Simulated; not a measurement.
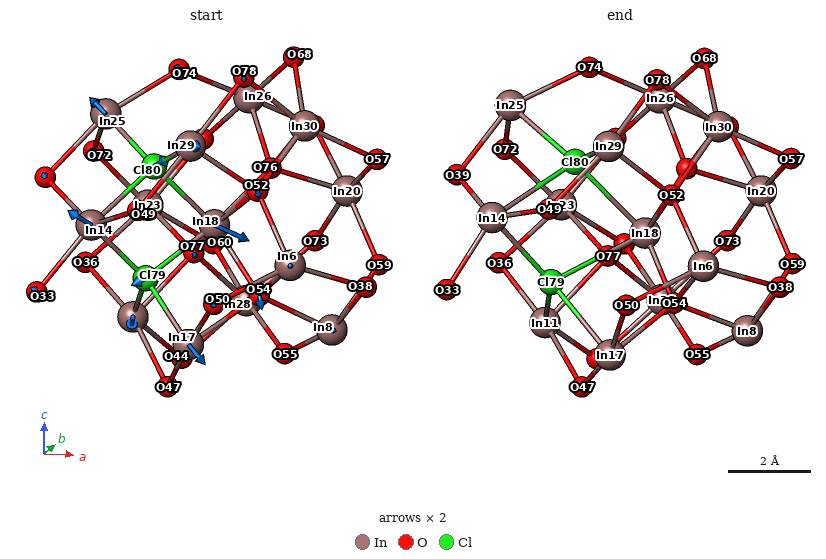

The structure of a defect cell of composition In32O46Cl2 (cell charge +2) before (left) and after (right) a relaxation, at one scale. The blue arrows give the displacements, 2 times their true length.

Style: ball-and-stick. Shown: the atoms within 5.0 Å of the atom that moves most (axes of the cell of the calculation (origin shifted)), slightly off an axis.

The calculation used DFT, PBEsol, PAW, plane waves. Settings: plane-wave cutoff 420 eV; k-point mesh 1 × 1 × 1; mesh shifted by (0.25, 0.25, 0.25); no spin polarisation; atoms relaxed in a fixed cell; force threshold 0.03 eV/Å; at most 80 steps.

Q: Describe what moved and what it gained.

A: The largest move is that of an In atom, 0.49 Å roughly along [2 1 −1]. Largest moves by element: In 0.49 Å, Cl 0.31 Å, O 0.24 Å. The cell stays as it was. Some distances before and after: Cl–In 2.211 → 2.703 Å, Cl–In 2.192 → 2.540 Å, Cl–In 2.214 → 2.546 Å, Cl–In 2.177 → 2.508 Å. Bond angles that change, for instance: O–In–O 109.2° → 130.2°, O–In–Cl 168.9° → 151.1°, In–O–In 98.6° → 116.1°. After 4 geometry steps the energy has fallen by 8.853 eV per cell of the calculation. Largest force component: 8.6 eV/Å at the start, 0.025 eV/Å at the end. The run took 5.1 s on 1 × NVIDIA GB200 with 8 threads of Arm Neoverse-V2, peak memory 1.9 GiB.

Limits of the set-up: the cell is charged, on a uniform background, and energies carry no finite-size correction.
